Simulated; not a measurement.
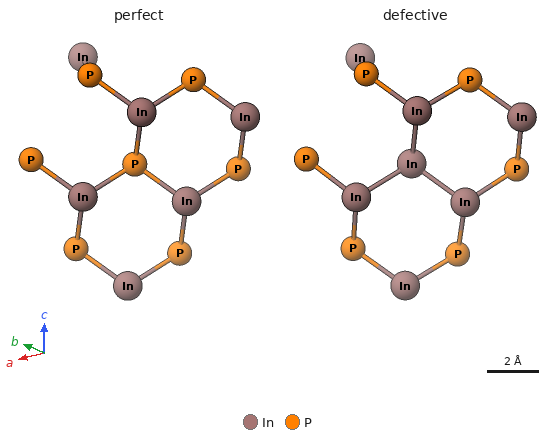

Left: perfect InP. Right: the same region with one point defect, after relaxing the atoms in a supercell of 64 sites. Style: ball-and-stick. Shown: the atoms within 5.4 Å of one point, in a slice 3.4 Å thick across the line of sight, from a free direction.

Computed with DFT, PBEsol, PAW, plane waves. Set-up: plane-wave cutoff 420 eV; k-point mesh 1 × 1 × 1; mesh shifted by (0.25, 0.25, 0.25); collinear spin. Fermi-Dirac smearing of 0.01 eV. A uniform background neutralises the charged cell. The axes drawn are those of the host's conventional cell.

### What kind of defect was made?

A phosphorus atom is replaced by indium.

The charge state of the cell is −1.

### How does the lattice respond?

In the host the P atom has 4 In at 2.55 Å; the In atom ends with 4 In at 2.64 to 2.72 Å. Of the host's atoms, an indium atom moves furthest from its site, by 0.19 Å. The cell's net moment is 1.00 μB.

Limits of the set-up: the cell is charged, on a uniform background, and energies carry no finite-size correction.

Cost: the PBEsol relaxation behind this (64 atoms in its input) took 6.2 s on one NVIDIA GB200 GPU, with 8 threads of Arm Neoverse V2. The command was `dft run in.yaml --threads 8 --pin off --max-ram 118750MiB --runs-dir r --events-out ev --progress --plain --backend cuda --devices 0, --max-vram 170GiB`. The machine was shared, and the program was a development build.
